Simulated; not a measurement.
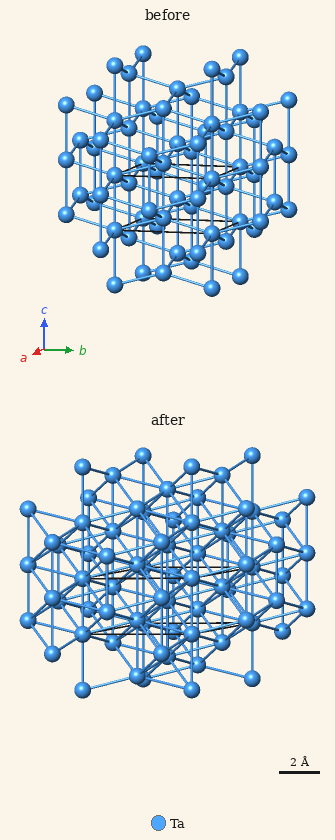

The structure of crystalline Ta (a generated structure, set up in I4_1/amd) before (top) and after (bottom) a relaxation, at one scale.

A ball-and-stick model of the conventional cell (2 times the calculation's cell), repeated 1 × 1 × 2 with one cell outlined, seen slightly off an axis. Lengths and directions refer to the drawn axes.

Phase: beta-Sn type.

Level of theory: DFT, r2SCAN, plane waves (500 eV) with PAW, scalar-relativistic.

The input:
```yaml
crystal:
  lattice:
    - [-2.5897358194, 2.5897358194, 1.4139957574]
    - [2.5897358194, -2.5897358194, 1.4139957574]
    - [2.5897358194, 2.5897358194, -1.4139957574]
  atoms:
    - { symbol: Ta, position: [0.0, 0.0, 0.0] }
    - { symbol: Ta, position: [0.75, 0.25, 0.5] }
hamiltonian:
  xc: r2scan
  pseudopotentials:
    kind: paw
    paw:
      Ta: "pseudopotentials/Ta.paw"
basis:
  ecutwfc: 500
  fft_grid_basis: typed
kpoints:
  mp_grid: { grid: [13, 13, 9], shift: [0, 0, 0] }
magnetization:
  spin_polarized: false
scf:
  occupations: { method: fermi_dirac, width: 0.1 }
relax:
  max_steps: 60
  f_tol: 0.01
  cell: {}
```

Command:
```bash
dft run input.yaml --threads 1 --pin off --max-ram 3584MiB --backend cpu --events-out ev --progress --plain --runs-dir out
```

Q: Describe what moved and what it gained.

A: Over 14 accepted moves (18 points after the start) the energy falls by 663 meV per atom. The largest force component goes from 0.0021 to 0.00035 eV/Å. The pressure goes from 3.21 to 0.00 GPa. The line search rejected the trial steps at points 1, 12 of the run, counted from 0. At 2 points the geometry stayed and the basis and grid were re-selected for the new cell (energy shift of 4.1 meV per atom at most each time). The atoms keep their places relative to the cell (all moves are under 0.005 Å). The volume changes by −2.7 %, with a = b 5.179 → 5.589 Å (+7.9 %), c 2.828 → 2.878 Å (+1.8 %), γ 90.0° → 124.8°. Among the contacts that change: Ta1–Ta1 3.926 → 2.962 Å, Ta1–Ta2 2.685 → 2.887 Å, Ta1–Ta2 (another image) 3.347 → 3.530 Å, Ta1–Ta1 (another image) 2.828 → 2.878 Å. New near contacts form: Ta1–Ta1 (3.93 → 2.96 Å), Ta2–Ta2 (3.93 → 2.96 Å). Bond angles that change, for instance: Ta2–Ta1–Ta2 94.0° → 126.7°, Ta2–Ta1–Ta2 94.0° → 61.8°. The space group (tolerance 0.01 Å) goes from I4_1/amd (No. 141) to Fddd (No. 70).

Run time: the r2SCAN relaxation behind this (2 atoms in its input) needed 12 min on one thread of Intel Xeon Platinum 8259CL (Skylake/Cascade Lake). The host was shared, and the program was a development build.
